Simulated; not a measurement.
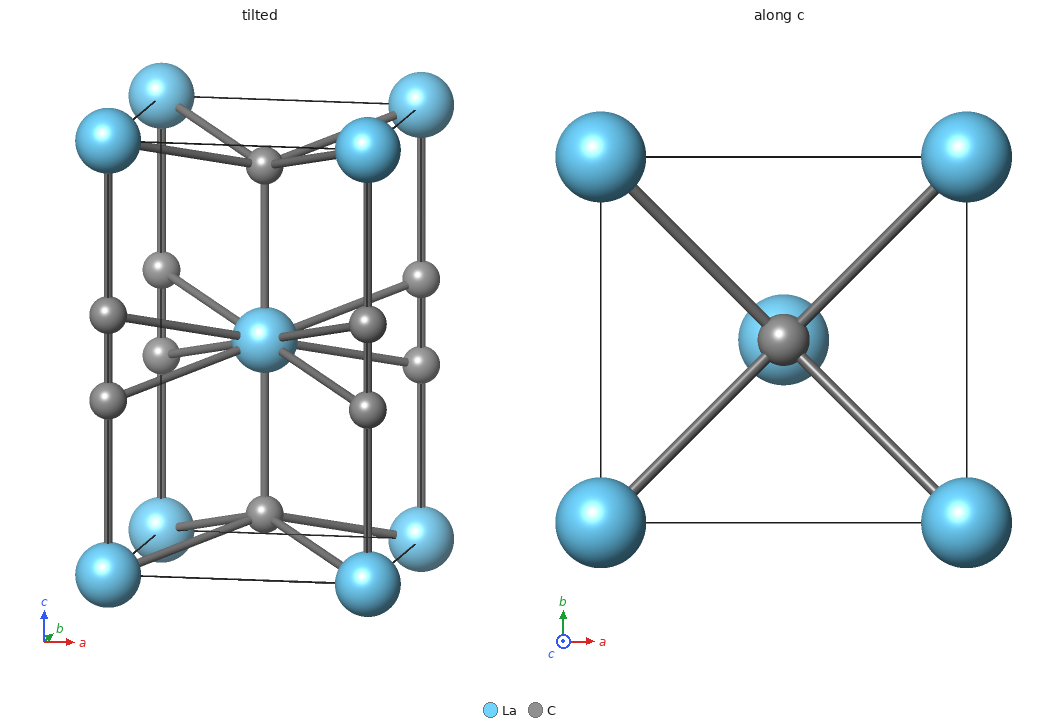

Drawn in the ball-and-stick manner and seen slightly off an axis and along the c axis. One conventional unit cell is framed, with atoms on its boundary repeated.

LaC2, space group I4/mmm (No. 139), a = 3.953 Å, b = 3.953 Å, c = 6.571 Å, α = 90.00°, β = 90.00°, γ = 90.00°. The cell started as a structure type known for this compound. Earlier steps of the study may have refined or changed the cell and positions. The program was used for an electronic-structure calculation on it.

This one geometry was computed with an electronic-structure code (DFT, plane waves, PAW) at four levels of theory: r2SCAN, PBEsol, PBE with spin-orbit coupling and LDA.

Which level gives the highest pressure at this volume, and what does that say about its equilibrium volume?

Answer. Highest: r2SCAN (-0.4 GPa) and PBE with spin-orbit coupling (0.0 GPa), which points to the largest equilibrium volume. Lowest, with the smallest volume: LDA (-6.0 GPa). Levels within 0.5 GPa of each other can't be told apart.

How does the band gap change with the level of theory?

Answer. All levels give a metal.

Collect the results in a table.

Answer.
| level | cutoff (eV) | k-mesh of the run's cell | gap (eV) | pressure (GPa) |
| --- | --- | --- | --- | --- |
| r2SCAN | 500 | 12×12×12 | metal | -0.4 |
| PBEsol | 420 | 12×12×12 | metal | -3.3 |
| PBE with spin-orbit coupling | 420 | 12×12×12 | metal | 0.0 |
| LDA | 420 | 12×12×12 | metal | -6.0 |

Gaps are taken on the k-mesh or band path of each run.

Wall time of the runs with 3 atoms in the input: PBEsol single point, 4.9 s; LDA single point, 5.5 s; r2SCAN single point, 13 s; PBE single point with spin-orbit coupling, 33 s. They ran on 2 threads of Intel Xeon Platinum 8175M (Skylake/Cascade Lake). This isn't a like-for-like benchmark. The hosts were shared, so the times are rough. The program was a development build.
